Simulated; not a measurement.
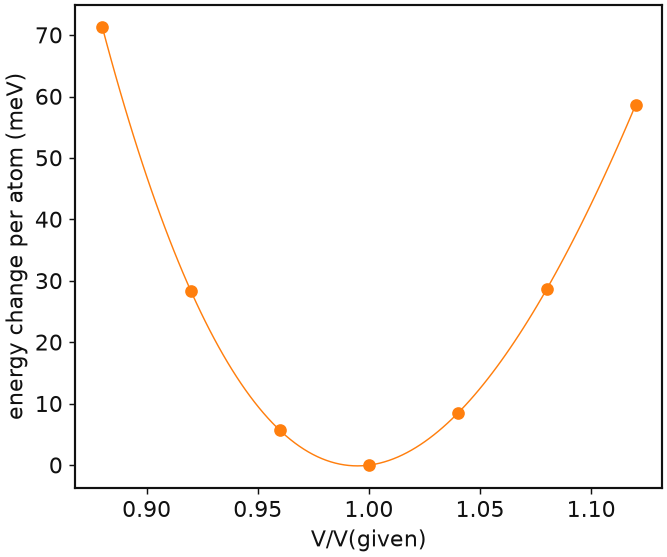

The figure shows the energy change per atom against V/V(given) for Ti, space group Pm-3m (No. 221).

Structure:
```xyz
1
Lattice="2.6685 0.0000 0.0000 0.0000 2.6685 0.0000 0.0000 0.0000 2.6685" Properties=species:S:1:pos:R:3 pbc="T T T"
Ti    0.0000    0.0000    0.0000
```

Calculation: plane-wave DFT, scalar-relativistic PAW made under PBE with cores redone for the functional, no dispersion; the given relaxed cell is scaled uniformly, energy at zero smearing counts from the unscaled cell, pressure at the given Fermi-Dirac smearing is positive in compression. Level: revPBE, no spin polarisation.

```tsv
setting	value
wave cutoff	420 eV
smearing width	0.1 eV
k mesh	13×13×13
```

V(given) is 19.00 Å³/atom.

**What equilibrium volume and bulk modulus follow from the curve?**

A third-order Birch–Murnaghan fit gives V0 = 18.90 Å³/atom, B0 = 75.5 GPa and B′ = 3.6.

Cost: 7 timed runs behind this (revPBE equation of state) took 0.51 to 1 s of wall time each (median 0.72 s), on 2 threads (processor not recorded). The program was a development build.
